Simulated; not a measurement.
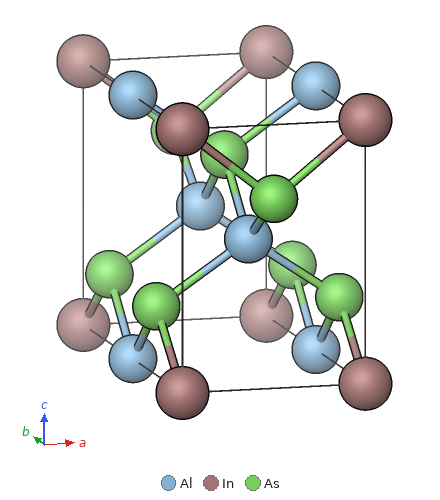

Shown here is a ball-and-stick view of the crystal, taken slightly off an axis. The edges of the conventional unit cell are marked. Cell: a = 4.12 Å, b = 8.25 Å, c = 5.84 Å, α = 90.00°, β = 90.00°, γ = 90.00°.

The starting point was a structure type filled with these elements by a generator (whether the compound takes this form wasn't checked). Earlier steps of the study may have refined or changed the cell and positions. It went into a calculation with the program.

### In words:

The material is Al3InAs4. The structure has Pmm2 (No. 25) symmetry and a primitive orthorhombic lattice. One cell contains 3 Al, 1 In, 4 As, 8 atoms in all. Each Al atom is coordinated by four As in a tetrahedral arrangement at about 2.5 Å. Each In atom has four As in a tetrahedral arrangement at about 2.6 Å around it. As takes three kinds of site: 2g with three Al and one In in a distorted tetrahedral arrangement (about 2.5 Å to Al, 2.7 Å to In); 1c with two Al and two In in a distorted tetrahedral arrangement (about 2.5 Å to Al, 2.6 Å to In); 1d with four Al in a tetrahedral arrangement at about 2.5 Å. The bonds build a three-dimensional framework.

Computational set-up: DFT PBE, scalar-relativistic, plane waves, PAW, a 420 eV plane-wave basis, the zone sampled with 8×4×6 points, Gaussian smearing of 0.02 eV, no spin polarisation.

### Classify it as metallic or gapped, with the value.

A semiconductor at this level, with a gap of 1.03 eV, direct.

### List the Bader charges.

Al +1.93 e; In +0.75 e; As -1.92 to -1.35 e.

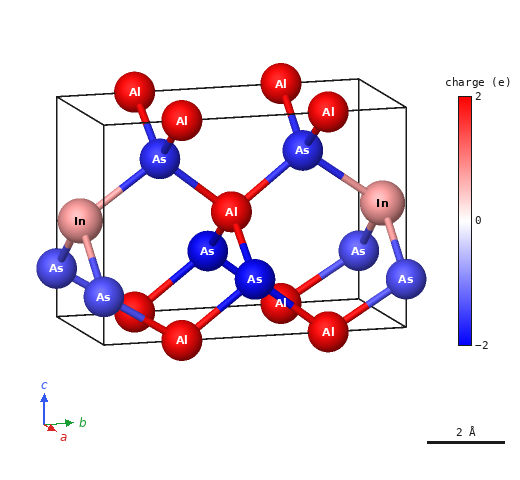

The atoms coloured by those charges. The run's cell of 8 atoms is drawn, so axes and origin can differ from the first picture.

### Do the forces and the stress vanish for this geometry?

Yes. The largest force is 0.01 eV/Å. The pressure is 0.0 GPa, close to zero.

The PBE single point behind this (8 atoms in its input) needed 6.5 min of wall time on one thread of Intel Xeon Platinum 8259CL (Skylake/Cascade Lake), with a peak memory of 1.4 GiB. Launch command: `dft run input.yaml --threads 1 --pin off --max-ram 2560MiB --backend cpu --events-out ev --progress --plain --runs-dir out`. The host was shared, so the time is rough. The program was a development build.
